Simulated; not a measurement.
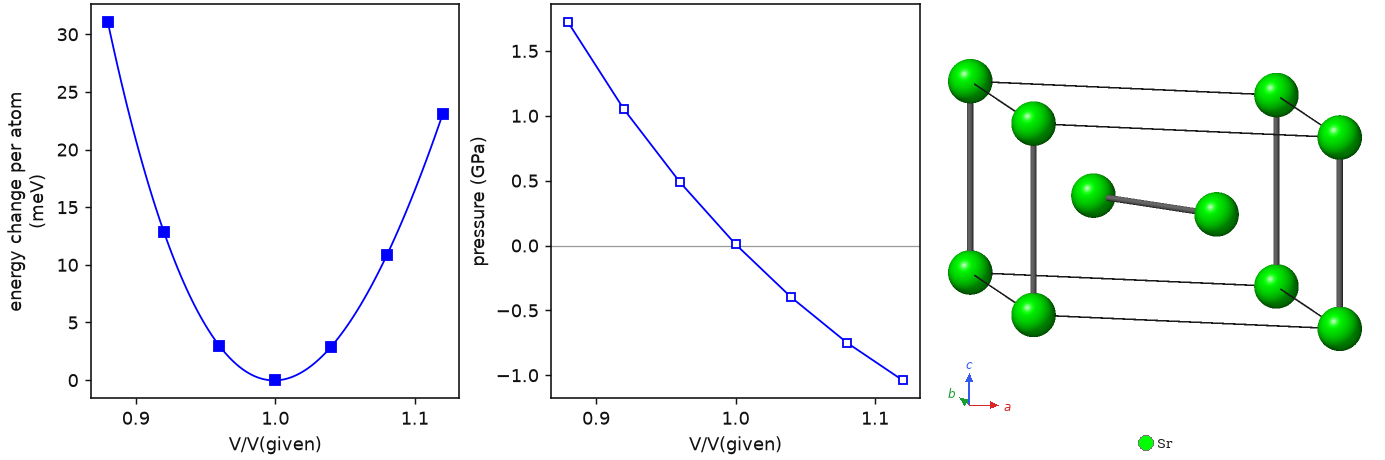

**Figure.** Energy change per atom and pressure against V/V(given) for Sr, space group P6/mmm (No. 191). The conventional cell is drawn beside the plot.

V(given) is 55.46 Å³/atom.

A third-order Birch–Murnaghan fit gives V0 = 55.41 Å³/atom, B0 = 10.7 GPa and B′ = 3.0. The energy change per atom is 31.03 meV at V/V(given) 0.88 and 23.08 meV at 1.12; the lowest computed point is at V/V(given) 1.00 (0.00 meV), in a single well. The pressure falls from 1.72 GPa at V/V(given) 0.88 to −1.04 GPa at 1.12, and changes sign near 1.00.

How it was computed, with an electronic-structure code: plane-wave DFT, scalar-relativistic PAW made under PBE with cores redone for the functional, no dispersion; the given relaxed cell is scaled uniformly, energy at zero smearing counts from the unscaled cell, pressure at the given Fermi-Dirac smearing is positive in compression. Level: PBE, no spin polarisation.

| setting | value |
| --- | --- |
| wave cutoff | 420 eV |
| smearing width | 0.1 eV |
| k mesh | 7×7×10 |

Cell as given: a = 6.852 Å, b = 6.852 Å, c = 4.092 Å, α = 90.00°, β = 90.00°, γ = 120.00°; 3 atoms.

Timing: 7 timed runs behind this (PBE equation of state; inputs of 3 atoms) took 13 to 16 s of wall time each (median 15 s), on one thread (processor not recorded). The program was a development build.
